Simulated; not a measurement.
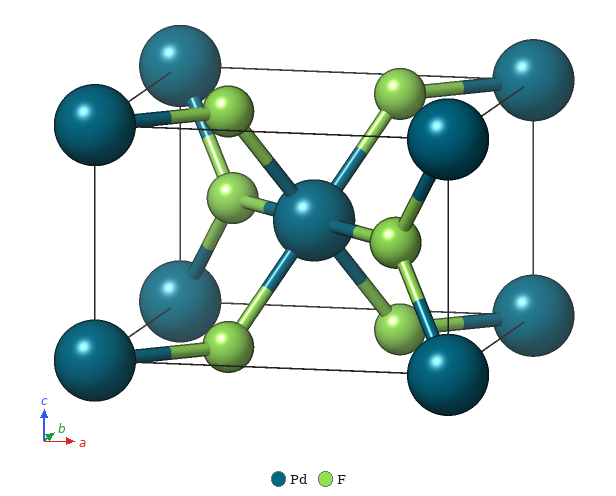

The crystal in a ball-and-stick representation, seen slightly off an axis. Lines trace the edges of the conventional unit cell. Cell: a = 5.14 Å, b = 5.14 Å, c = 3.38 Å, α = 90.00°, β = 90.00°, γ = 90.00°.

The model is a generated cell, made by putting these elements into a known structure type (the compound may or may not exist in this form); its atoms and cell weren't optimised. A calculation with the program used it as input.

> What can be read from this drawing?

The stoichiometry is PdF$_{2}$. The symmetry is that of P4_2/mnm (No. 136), on a primitive tetragonal lattice. The arrangement is known as rutile. Cell content 2 Pd, 4 F; Z = 2. The Pd atoms are each bonded to six F in a distorted octahedral arrangement at about 2.2 Å. F is linked to three Pd at about 2.2 Å. The bonds build a three-dimensional framework.

The calculation used an electronic-structure code, DFT, PAW plane waves, PBE+U, with wavefunction cutoff 420 eV, 5×5×7 k-mesh, Fermi-Dirac smearing of 0.015 eV, U_eff = 2.00 eV on Pd d, collinear spins.

> Which atoms carry magnetic moments in this run, and how do they order?

The state reached is antiferromagnetic. Sizes: Pd 1.3 μB; net moment 0.0 μB in the run's cell of 6 atoms.

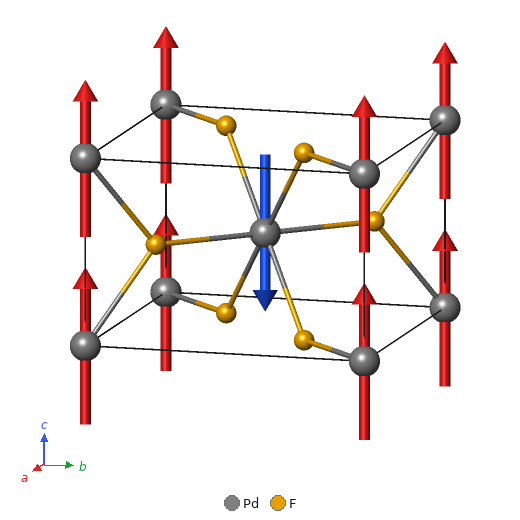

Site moments above 0.25 μB as arrows, small induced ones on non-metal atoms left out (red along the largest or up, blue against, purple across). The run's cell of 6 atoms is drawn.

> How large a gap does the method give, if there is one?

A semiconductor at this level, with a gap of 1.35 eV on the k-mesh.

> Predict the Bader charges.

Pd +1.27 e; F -0.63 e.

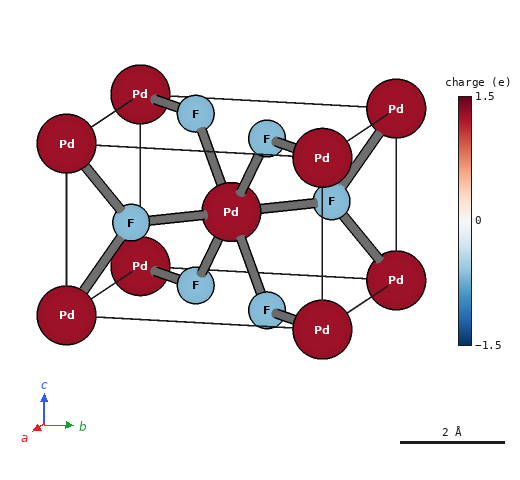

The atoms coloured by those charges. The run's cell of 6 atoms is drawn.

> Is this the optimised geometry for these settings?

No. The largest force is 0.07 eV/Å, on F. The pressure is -0.8 GPa, so the cell would contract.

The run behind this (6 atoms in its input) took 56 s on one thread (processor not recorded). The program was a development build.
